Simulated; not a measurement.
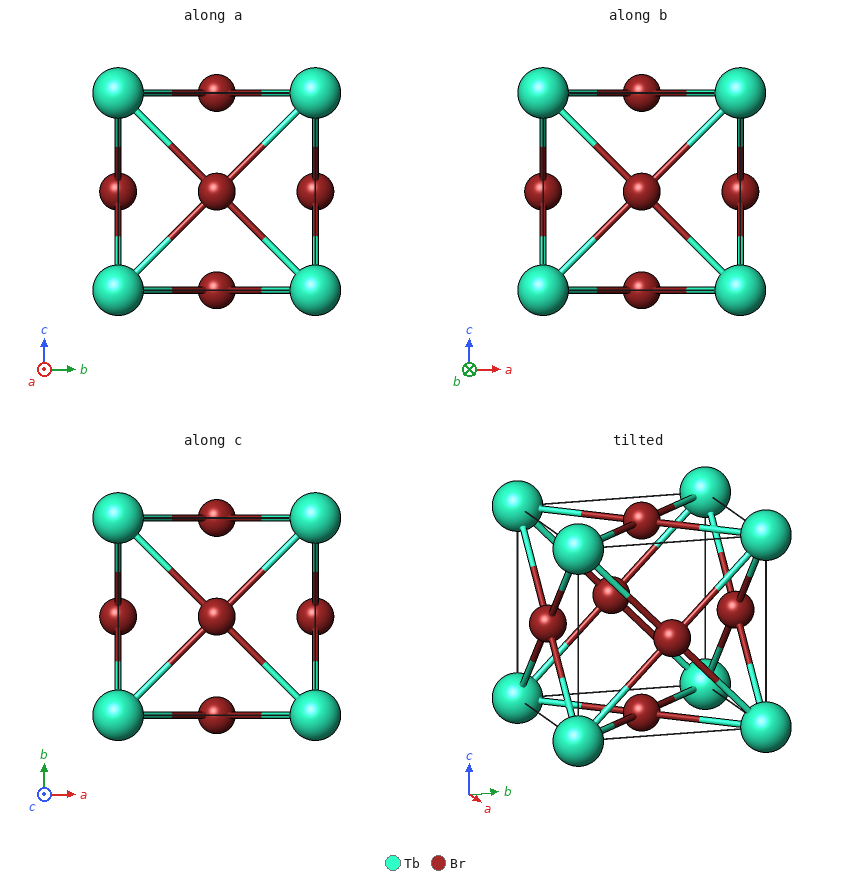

The crystal in a ball-and-stick representation, seen along the a axis, along the b axis, along the c axis and slightly off an axis. Lines trace the edges of the conventional unit cell.

Lattice parameters: a = 4.7124 Å, b = 4.7124 Å, c = 4.7124 Å, α = 90.000°, β = 90.000°, γ = 90.000°.

### Put the structure into a CIF with its space group and independent sites.

```cif
data_structure
_symmetry_space_group_name_H-M 'P m -3 m'
_symmetry_Int_Tables_number 221
_cell_length_a 4.7124
_cell_length_b 4.7124
_cell_length_c 4.7124
_cell_angle_alpha 90.000
_cell_angle_beta 90.000
_cell_angle_gamma 90.000
_cell_volume 104.64
loop_
_atom_site_label
_atom_site_type_symbol
_atom_site_symmetry_multiplicity
_atom_site_Wyckoff_symbol
_atom_site_fract_x
_atom_site_fract_y
_atom_site_fract_z
_atom_site_occupancy
Tb1 Tb 1 a 0.0000 0.0000 0.0000 1
Br1 Br 3 c 0.5000 0.5000 0.0000 1
```

Provenance: a structure type filled with these elements by a generator (whether the compound takes this form wasn't checked). A relaxation with DFT PBE, scalar-relativistic, plane waves, PAW; 4f electrons in the core of a trivalent norm-conserving potential gave the geometry drawn.

Timing: the PBE cell relaxation behind this (4 atoms in its input) took 67 s of wall time on one thread of Arm Neoverse N1, with a peak memory of 0.44 GiB. The command was `dft run input.yaml --threads 1 --pin off --max-ram 2560MiB --backend cpu --events-out ev --progress --plain --runs-dir out`. The host was shared with other jobs. The program was a development build.
